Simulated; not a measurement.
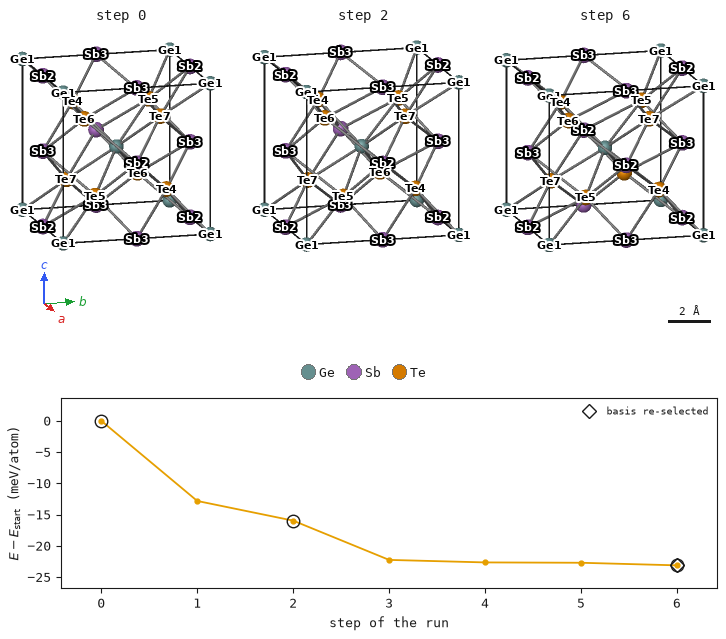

Frames of a relaxation of solid GeSb$_{2}$Te$_{4}$ (built on the SrAl2Te4-97 type type), marked on the history of the run. The picture is a ball-and-stick view of the conventional cell (2 times the calculation's cell), seen slightly off an axis. Lengths and directions refer to the drawn axes.

Method: DFT, r2SCAN+rVV10, plane waves, PAW.

Input
```yaml
crystal:
  lattice:
    - [-3.7147884142, 3.7147884142, 3.7670621537]
    - [3.7147884142, -3.7147884142, 3.7670621537]
    - [3.7147884142, 3.7147884142, -3.7670621537]
  atoms:
    - { symbol: Ge, position: [0.0, 0.0, 0.0] }
    - { symbol: Sb, position: [0.0, 0.5, 0.5] }
    - { symbol: Sb, position: [0.5, 0.0, 0.5] }
    - { symbol: Te, position: [0.0292583118, 0.9707416882, 0.5] }
    - { symbol: Te, position: [0.5292583118, 0.0292583118, 0.0585166237] }
    - { symbol: Te, position: [0.9707416882, 0.4707416882, 0.9414833763] }
    - { symbol: Te, position: [0.4707416882, 0.5292583118, 0.5] }
kpoints:
  mp_grid: { grid: [4, 4, 4] }
hamiltonian:
  xc: r2scan
  dispersion: rvv10
scf:
  occupations: { method: fermi_dirac, width: 0.03 }
relax:
  f_tol: 0.01
  cell: {}
  max_steps: 120
output:
  write_density: true
  write_potential: true
  elf: true
  volumetric_format: npy
```

Command:
```bash
dft run input.yaml --threads 4 --pin off --max-ram 4608MiB --backend cpu --events-out ev --progress --plain --runs-dir out
```

**What happens along the run?**

The largest moves relative to the cell, 0.16 Å, are those of Te4, Te5, Te6 and Te7. Te4 goes along [−1 1 0]. Sb and Ge stay in place. The drawn cell changes as follows: a = b 7.430 → 7.792 Å (+4.9 %), c 7.534 → 7.468 Å (−0.9 %); the volume changes by +9.0 %. Among the contacts that change: Sb2–Te4 3.487 → 3.736 Å, Ge1–Te4 3.247 → 3.362 Å, Sb2–Te4 (another image) 2.988 → 2.942 Å. The space group stays I422 (No. 97). The energy falls by 23.1 meV per atom in 5 accepted moves (6 points after the start). Largest force component: 0.1 eV/Å at the start, 0.00044 eV/Å at the end. Pressure: 1.66 GPa at the start and 0.01 GPa at the end. The SCF was repeated once at an unchanged geometry on a basis and grid sized afresh for the cell, which shifted the energy by 0.4 meV per atom at most. The run took 96 s on 4 threads of Arm Neoverse V2, on a shared host, peak memory 1.5 GiB. Energy changes below include the shifts from bases selected anew. From step 0 to 2: Te atoms move most (0.20 Å), volume +8.4 %, energy −16.0 meV per atom. From step 2 to 6: Te atoms move most (0.04 Å), volume +0.6 %, energy −7.2 meV per atom.

| step | E − E(0), meV/atom | largest force component, eV/Å | pressure, GPa | volume, Å³/atom | note |
| --- | --- | --- | --- | --- | --- |
| 0 | 0.00 | 0.1001 | 1.66 | 29.705 |  |
| 1 | -12.81 | 0.1241 | -0.12 | 31.305 |  |
| 2 | -15.96 | 0.2056 | 0.68 | 32.190 |  |
| 3 | -22.24 | 0.0114 | 0.04 | 32.173 |  |
| 4 | -22.64 | 0.0065 | 0.03 | 32.420 |  |
| 5 | -22.70 | 0.0003 | 0.00 | 32.385 |  |
| 6 | -23.11 | 0.0004 | 0.01 | 32.385 | same geometry, new basis |
